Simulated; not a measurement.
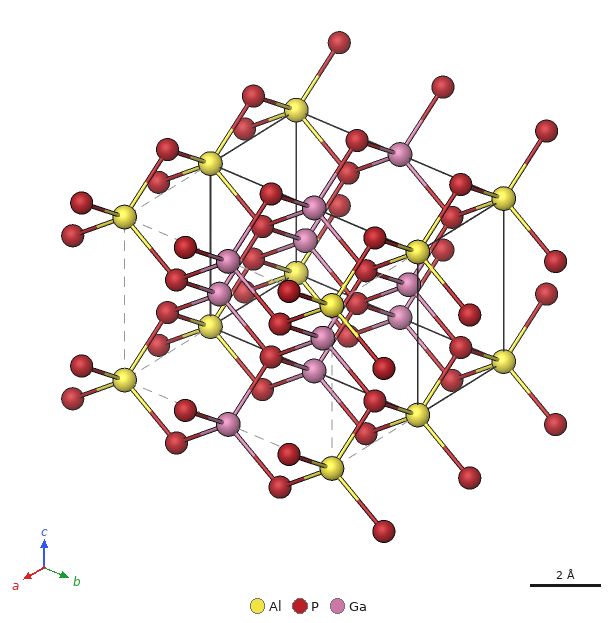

A ball-and-stick rendering, viewed from a general direction. The drawing covers 2×1×1 cells, and the solid lines enclose one conventional unit cell. Some neighbours outside the box are added.

AlGa$_{3}$P$_{4}$, space group Pmm2 (No. 25), a = 3.86 Å, b = 7.72 Å, c = 5.46 Å, α = 90.00°, β = 90.00°, γ = 90.00°.

Method used: difference of finished runs, DFT, PBE0, plane waves, PAW. It ran with a cutoff energy of 420 eV.

Question: Is it conducting or gapped at this level?

Answer: A semiconductor at this level, with a gap of 2.94 eV.

It goes back to a structure type filled with these elements by a generator (whether the compound takes this form wasn't checked). Earlier steps of the study, as a rule a relaxation of our own, may have changed the cell and positions, so they can lie some per cent off the listed ones. The program was used for an electronic-structure calculation on it.
